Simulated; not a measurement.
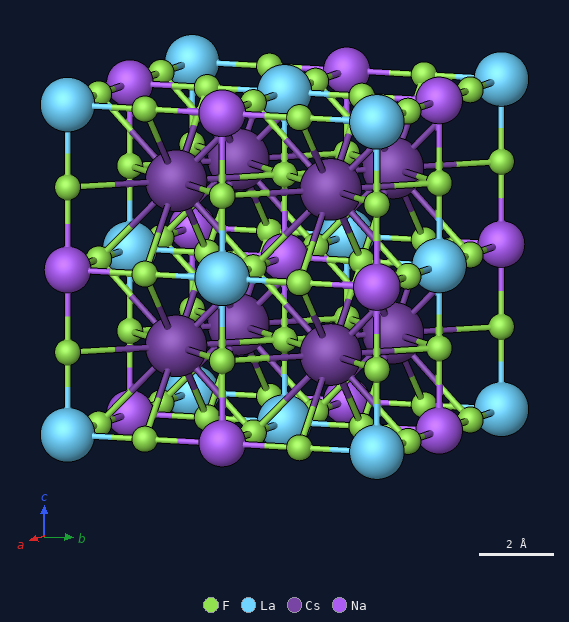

Fig. 1: The input geometry (ball-and-stick view of the cell 4 times as large as that of the calculation, set on its symmetry axes, seen slightly off an axis).

## Run report: Cs$_{2}$NaLaF$_{6}$, single-point calculation

- system: Cs$_{2}$NaLaF$_{6}$ (10 atoms in the cell)
- method: DFT, PBE, plane waves, PAW, no spin polarisation

The structure is a generated one, with these elements put on the sites of a known structure type; it need not be a known phase.

The input
```yaml
crystal:
  lattice:
    - [0.0, 4.550279, 4.550279]
    - [4.550279, 0.0, 4.550279]
    - [4.550279, 4.550279, 0.0]
  atoms:
    - { symbol: F, position: [0.75, 0.25, 0.25] }
    - { symbol: F, position: [0.25, 0.75, 0.25] }
    - { symbol: F, position: [0.25, 0.75, 0.75] }
    - { symbol: F, position: [0.75, 0.25, 0.75] }
    - { symbol: F, position: [0.25, 0.25, 0.75] }
    - { symbol: F, position: [0.75, 0.75, 0.25] }
    - { symbol: La, position: [0.0, 0.0, 0.0] }
    - { symbol: Cs, position: [0.25, 0.25, 0.25] }
    - { symbol: Cs, position: [0.75, 0.75, 0.75] }
    - { symbol: Na, position: [0.5, 0.5, 0.5] }
  symmetry: { tolerance: 0.0003 }
kpoints:
  mp_grid: { grid: [4, 4, 4], shift: [0, 0, 0] }
magnetization:
  spin_polarized: false
scf:
  occupations: { method: cold, width: 0.15 }
hamiltonian:
  pseudopotentials: { kind: paw }
  xc: pbe
basis:
  ecutwfc: 420
output:
  forces: true
  stress: true
  eigenvalues: true
  write_density: true
  write_potential: true
  elf: true
  volumetric_format: npy
accuracy: low
```

Run on 1 thread of Intel Xeon @ 2.50GHz (Skylake/Cascade Lake), 192 GiB of memory available, shared host.

Launched with:
```bash
dft run input.yaml --threads 1 --pin off --max-ram 2560MiB --backend cpu --events-out ev --progress --plain --runs-dir out
```

The program's output
```
Engine: dft, x86_64-unknown-linux-gnu
Pseudopotentials: kind: paw
Pseudopotential: F, paw, valence charge 7, recommended cutoff 420 eV (normal), F.paw
Pseudopotential: La, paw, valence charge 11, recommended cutoff 420 eV (normal), La.paw
Pseudopotential: Cs, paw, valence charge 9, recommended cutoff 420 eV (normal), Cs.paw
Pseudopotential: Na, paw, valence charge 9, recommended cutoff 420 eV (normal), Na.paw
Functional definition: PBE
  parameter kappa = 0.804
  parameter beta = 0.06672455060314922
  exchange = pbe_x(kappa = kappa, mu = beta*pi^2/3)
  correlation = pbe_c(beta = beta)
Crystal: 10 atoms, lattice volume = 188.427 Å³
Basis set: ecut = 420 eV, 3695 PW (Γ), exchange–correlation on 90×90×90 points (8 copies of the dense FFT grid, shifted against one another)
Bands: 50, of which v1, the nominal top of the filled ones, is band 40 counted from 1 (39 counted from 0)
Symmetry: 48 space group operations
Space group: Fm-3m (ITA 225), of the structure as read, at distance tolerance 1.7e-3 Å
k-points: 8 of 64
Non-local potential: F, projectors of the file, l = 0: 2, l = 1: 2, l = 2: 1
Non-local potential: La, projectors of the file, l = 0: 3, l = 1: 2, l = 2: 2, l = 3: 3
Non-local potential: Cs, projectors of the file, l = 0: 3, l = 1: 2, l = 2: 2, l = 3: 2
Non-local potential: Na, projectors of the file, l = 0: 3, l = 1: 2, l = 2: 1
PAW form: soft (Blöchl's): semilocal exchange-correlation on the pseudo side does not see the compensation charge
PAW one-centre angular grid: F, 110 points (default); XC on 64 Gauss nodes
PAW one-centre angular grid: La, 590 points (default); XC on 64 Gauss nodes
PAW one-centre angular grid: Cs, 194 points (default); XC on 64 Gauss nodes
PAW one-centre angular grid: Na, 110 points (default); XC on 64 Gauss nodes
Initial density: superposition of atomic densities (neutral atoms: chi_scale 0, normalization atom), corrected by the library's trained network
Initial wavefunctions: pseudopotential atomic-orbital guess
Functional: x = pbe(κ = 0.804, μ = 0.2195149727645171), c = pbe(β = 0.06672455060314922)
SCF iter   1: F=—  HF=-23944.193887 eV  |F-HF|=—  |Δ(HF+E_count)|=         —  Δρ=8.90e-4  dr2=2.39e-3  ethr=1.77e-3  ⟨swp⟩=6.9  Hψ=1642  notcnv=0
preconditioner: auto → Resta (q_TF=auto, 2.365 Å⁻¹)  ε∞=3.4  [insulator: Δε(μ)=7.003 eV  Ē_g=15.213 eV  σ=0.150 eV  W_gap=1.00  n_scr=50 (ndim 8)  ℏωp=23.6 eV  f_vac=0.037  D(μ)=0.00/eV (n_scr^D=0)  ε∞_Penn≈3.4]
SCF iter   2: F=—  HF=-23944.193907 eV  |F-HF|=—  |Δ(HF+E_count)|=   1.98e-5  S|Δr|=    0.00e0  Δρ=5.30e-4  dr2=4.99e-4  ethr=2.98e-6  ⟨swp⟩=2.0  Hψ=784  notcnv=0
SCF iter   3: F=—  HF=-23944.194006 eV  |F-HF|=—  |Δ(HF+E_count)|=   9.83e-5  S|Δr|=    0.00e0  Δρ=2.22e-4  dr2=1.25e-4  ethr=6.24e-7  ⟨swp⟩=2.2  Hψ=591  notcnv=0
SCF iter   4: F=—  HF=-23944.194046 eV  |F-HF|=—  |Δ(HF+E_count)|=   4.02e-5  S|Δr|=    0.00e0  Δρ=5.75e-5  dr2=4.68e-6  ethr=1.56e-7  ⟨swp⟩=2.0  Hψ=548  notcnv=0
SCF iter   5: F=—  HF=-23944.194117 eV  |F-HF|=—  |Δ(HF+E_count)|=   7.14e-5  S|Δr|=    0.00e0  Δρ=1.62e-5  dr2=2.87e-7  ethr=5.85e-9  ⟨swp⟩=2.8  Hψ=708  notcnv=0
SCF iter   6: F=-23944.194117 eV  HF=-23944.194117 eV  |F-HF|=1.88e-8  |Δ(HF+E_count)|=   1.31e-7  S|Δr|=    0.00e0  Δρ=4.01e-6  dr2=1.54e-8  ethr=1.25e-10  ⟨swp⟩=13.6  Hψ=2948  notcnv=0
SCF 1 converged in 6 iterations: F = -23944.194117 eV  dr2 = 1.54e-8
  greatest PAW one-centre occupation: 0.999 electrons in one spin orbital (limit 2), on the Na atom at site 9 (counted from 0), in its partial waves of l = 0
SCF converged after 6 iterations
Stability not checked: this state was not tested for a lower state beside it, because cold or Methfessel-Paxton smearing, or corrected tetrahedra, fill the levels in a way that the test cannot read (fill_not_monotonic; see scf.lower_state_search)
Free energy (F): -23944.194117 eV
Harris-Foulkes:  -23944.194117 eV  (|F-HF|=1.88e-8)
Internal energy: -23944.194117 eV  (E = F + TS)
E sigma→0 (E₀):  -23944.194117 eV
Fermi energy:    6.579883 eV
Step filling:    the computed levels leave a gap of 7.0047 eV = 46.7 smearing widths at the electron count; against every level under it full and every level over it empty, smearing changes F+E_penalty+E_count by -1.89e-240 meV and its σ→0 estimate by -6.67e-237 meV
--- Per-component energies (eV) ---
  E_band       = -475.815774
  E_kinetic    = 1847.643856
  E_local      = -5981.250031  (includes V_loc(G=0)·N_el)
  E_nonlocal   = 712.787874
  E_hartree    = 2280.282046
  E_xc         = -1013.134668
  E_vxc        = -1073.629482  (∫ρ·V_xc dr)
  E_paw        = -17016.869139  (= ΣΔE_a)
  E_vpaw       = -541.942409  (= ΣTr[D̂ρ^β])
  E_aug_tail   = 0.012475  (compensation charges beyond the density's cutoff)
  E_ewald      = -4773.666531
  E_smearing   = 0.000000  (= −TS)
  E_closure    = 0.000000  (closes the sum)
  Σ components = -23944.194117   (vs F -23944.194117, Δ=0.00e0)
--- Forces (eV/Å), atoms counted from 1 ---
  atom   1  F      0.40275406    -0.00000000    -0.00000000
  atom   2  F      0.00000000     0.40275406     0.00000000
  atom   3  F     -0.40275406     0.00000000     0.00000000
  atom   4  F     -0.00000000    -0.40275406     0.00000000
  atom   5  F      0.00000000     0.00000000     0.40275406
  atom   6  F      0.00000000     0.00000000    -0.40275406
  atom   7  La    -0.00000000    -0.00000000    -0.00000000
  atom   8  Cs    -0.00000000    -0.00000000     0.00000000
  atom   9  Cs    -0.00000000    -0.00000000    -0.00000000
  atom  10  Na     0.00000000     0.00000000     0.00000000
  max |Σ_I F_I| component: 2.78e-16 eV/Å
--- Stress (GPa, compression-positive) ---
        4.956800      -0.000000       0.000000
       -0.000000       4.956800      -0.000000
        0.000000       0.000000       4.956800
  P = ⅓ Tr σ = 4.9568 GPa (49.568 kbar)
--- Band table (eV; the first three rows and the last of 8) ---
  k-point 0: bands = ["-43.5687", "-24.7874", "-16.6932", "-16.6932", "-16.6932", "-16.3523", "-16.3523", "-16.2855", "-15.4037", "-15.4037", "-15.4037", "-14.6312", "-14.5906", "-8.2320", "-8.2320", "-8.2320", "-2.0359", "-2.0359", "-2.0359", "-1.5395", "-1.5395", "-1.5395", "1.4430", "1.4430", "1.4566", "2.1475", "2.1475", "2.1475", "2.2786", "2.2786", "2.2786", "2.5381", "2.5381", "2.5381", "2.6924", "2.6924", "2.6924", "2.7356", "2.7356", "2.7356", "9.9715", "10.2103", "10.4315", "10.4315", "10.4315", "10.6484", "10.6484", "10.6484", "10.9042", "10.9042"]
  k-point 1: bands = ["-43.5687", "-24.7870", "-16.6900", "-16.6534", "-16.6534", "-16.4083", "-16.4083", "-16.2994", "-15.3880", "-15.3880", "-15.3721", "-14.6402", "-14.6102", "-8.2404", "-8.2274", "-8.2274", "-1.9351", "-1.9351", "-1.8212", "-1.5743", "-1.5743", "-1.4872", "1.3749", "1.3749", "1.5766", "1.8985", "2.0738", "2.0738", "2.2130", "2.2130", "2.2542", "2.3326", "2.5225", "2.5225", "2.5664", "2.5664", "2.5766", "2.6339", "2.8806", "2.8806", "10.2005", "10.4199", "10.4199", "10.4350", "10.5975", "10.6653", "10.6653", "10.6916", "11.1390", "11.1390"]
  k-point 2: bands = ["-43.5687", "-24.7867", "-16.6869", "-16.5772", "-16.5772", "-16.5000", "-16.5000", "-16.3121", "-15.3731", "-15.3731", "-15.3410", "-14.6416", "-14.6379", "-8.2488", "-8.2229", "-8.2229", "-1.7545", "-1.7545", "-1.6875", "-1.6875", "-1.5038", "-1.4968", "1.3094", "1.3094", "1.4680", "1.8808", "1.9879", "1.9879", "2.0581", "2.1546", "2.1546", "2.3081", "2.4304", "2.4757", "2.4757", "2.5314", "2.5399", "2.5399", "2.9631", "2.9631", "10.1865", "10.4140", "10.4140", "10.4384", "10.6459", "10.6782", "10.6782", "11.1694", "11.1694", "11.3475"]
  k-point 7: bands = ["-43.5687", "-24.7864", "-16.7100", "-16.7100", "-16.6193", "-16.4702", "-16.4050", "-16.1509", "-15.4045", "-15.4045", "-15.3602", "-14.6503", "-14.6503", "-8.2323", "-8.2195", "-8.2195", "-1.7307", "-1.7239", "-1.6434", "-1.6434", "-1.4190", "-1.3911", "1.0283", "1.3335", "1.5543", "1.5543", "1.9509", "1.9739", "2.1104", "2.1104", "2.2410", "2.2410", "2.3047", "2.3364", "2.3830", "2.5177", "2.5177", "2.7664", "2.9585", "2.9585", "10.2085", "10.4187", "10.4187", "10.4224", "10.6452", "10.6760", "10.6760", "11.2665", "11.2665", "11.3316"]
```

File rho_z.tsv
```
# z_ang	rho[e/angstrom^3]
# format = dft-planar-average/11
# lattice	0.000000000	4.550279000	4.550279000
# lattice	4.550279000	0.000000000	4.550279000
# lattice	4.550279000	4.550279000	0.000000000
# sites	10
# site	9	2.275139500	4.550279000	4.550279000
# site	9	4.550279000	2.275139500	4.550279000
# site	9	6.825418500	4.550279000	4.550279000
# site	9	4.550279000	6.825418500	4.550279000
# site	9	4.550279000	4.550279000	2.275139500
# site	9	4.550279000	4.550279000	6.825418500
# site	57	0.000000000	0.000000000	0.000000000
# site	55	2.275139500	2.275139500	2.275139500
# site	55	6.825418500	6.825418500	6.825418500
# site	11	4.550279000	4.550279000	4.550279000
0.000000	2.114193e-1
0.143001	2.140395e-1
0.286003	2.225068e-1
0.429004	2.378151e-1
0.572006	2.613607e-1
0.715007	2.953667e-1
0.858009	3.453719e-1
1.001010	4.246744e-1
1.144012	5.441043e-1
1.287013	6.896383e-1
1.430015	8.185429e-1
1.573016	8.819059e-1
1.716018	8.522849e-1
1.859019	7.379226e-1
2.002021	5.785228e-1
2.145022	4.242576e-1
2.288024	3.075692e-1
2.431025	2.347401e-1
2.574027	2.048927e-1
2.717028	2.192308e-1
2.860029	2.674875e-1
3.003031	3.239643e-1
3.146032	3.608418e-1
3.289034	3.608418e-1
3.432035	3.239643e-1
3.575037	2.674875e-1
3.718038	2.192308e-1
3.861040	2.048927e-1
4.004041	2.347401e-1
4.147043	3.075692e-1
4.290044	4.242576e-1
4.433046	5.785228e-1
4.576047	7.379226e-1
4.719049	8.522849e-1
4.862050	8.819059e-1
5.005052	8.185429e-1
5.148053	6.896383e-1
5.291054	5.441043e-1
5.434056	4.246744e-1
5.577057	3.453719e-1
5.720059	2.953667e-1
5.863060	2.613607e-1
6.006062	2.378151e-1
6.149063	2.225068e-1
6.292065	2.140395e-1
```

File v_z.tsv
```
# z_ang	v_es[eV]	v_tot[eV]
# format = dft-planar-average/11
# xc	pbe
# density_cutoff_ev	1680
# datasets	F=:simpson_from_first_knot:soft	La=:simpson_from_first_knot:soft	Cs=:simpson_from_first_knot:soft	Na=:simpson_from_first_knot:soft
# lattice	0.000000000	4.550279000	4.550279000
# lattice	4.550279000	0.000000000	4.550279000
# lattice	4.550279000	4.550279000	0.000000000
# sites	10
# site	9	2.275139500	4.550279000	4.550279000
# site	9	4.550279000	2.275139500	4.550279000
# site	9	6.825418500	4.550279000	4.550279000
# site	9	4.550279000	6.825418500	4.550279000
# site	9	4.550279000	4.550279000	2.275139500
# site	9	4.550279000	4.550279000	6.825418500
# site	57	0.000000000	0.000000000	0.000000000
# site	55	2.275139500	2.275139500	2.275139500
# site	55	6.825418500	6.825418500	6.825418500
# site	11	4.550279000	4.550279000	4.550279000
0.000000	3.944067e0	-3.444218e0
0.143001	3.904280e0	-3.571911e0
0.286003	3.788293e0	-3.925071e0
0.429004	3.651846e0	-4.396862e0
0.572006	3.602271e0	-4.856351e0
0.715007	3.659082e0	-5.291991e0
0.858009	3.367548e0	-6.143383e0
1.001010	2.744938e0	-7.330984e0
1.144012	2.098534e0	-8.472055e0
1.287013	1.526167e0	-9.411324e0
1.430015	1.167932e0	-9.980428e0
1.573016	1.127779e0	-1.005984e1
1.716018	1.392363e0	-9.653042e0
1.859019	1.996953e0	-8.734559e0
2.002021	2.936483e0	-7.314737e0
2.145022	4.103455e0	-5.524998e0
2.288024	5.359934e0	-3.582718e0
2.431025	6.405709e0	-1.857201e0
2.574027	6.807350e0	-8.352430e-1
2.717028	6.832367e0	-2.950259e-1
2.860029	6.789187e0	8.744534e-2
3.003031	6.676271e0	3.010155e-1
3.146032	6.580494e0	3.720331e-1
3.289034	6.580494e0	3.720331e-1
3.432035	6.676271e0	3.010155e-1
3.575037	6.789187e0	8.744534e-2
3.718038	6.832367e0	-2.950259e-1
3.861040	6.807350e0	-8.352430e-1
4.004041	6.405709e0	-1.857201e0
4.147043	5.359934e0	-3.582718e0
4.290044	4.103455e0	-5.524998e0
4.433046	2.936483e0	-7.314737e0
4.576047	1.996953e0	-8.734559e0
4.719049	1.392363e0	-9.653042e0
4.862050	1.127779e0	-1.005984e1
5.005052	1.167932e0	-9.980428e0
5.148053	1.526167e0	-9.411324e0
5.291054	2.098534e0	-8.472055e0
5.434056	2.744938e0	-7.330984e0
5.577057	3.367548e0	-6.143383e0
5.720059	3.659082e0	-5.291991e0
5.863060	3.602271e0	-4.856351e0
6.006062	3.651846e0	-4.396862e0
6.149063	3.788293e0	-3.925071e0
6.292065	3.904280e0	-3.571911e0
```

Results in brief

- outcome: converged
- space group (tolerance 0.01 Å): Fm-3m (225)
- electrons treated: 80
- free energy: −23944.1941 eV
- Fermi energy: 6.580 eV
- gap on the k-point mesh: 7.00 eV
- pressure: 4.96 GPa
- largest force (length of the vector): 0.403 eV/Å
- wall time: 6.6 s
- peak memory: 0.53 GiB

Notes

Settings noted for this run: scf.occupations.method set to cold (from tetrahedron); scf.occupations.width set to 0.15; accuracy set to low. These settings are looser than, or depart from, a standard set-up, so the numbers are not reference values for this system. The input asks for low accuracy.
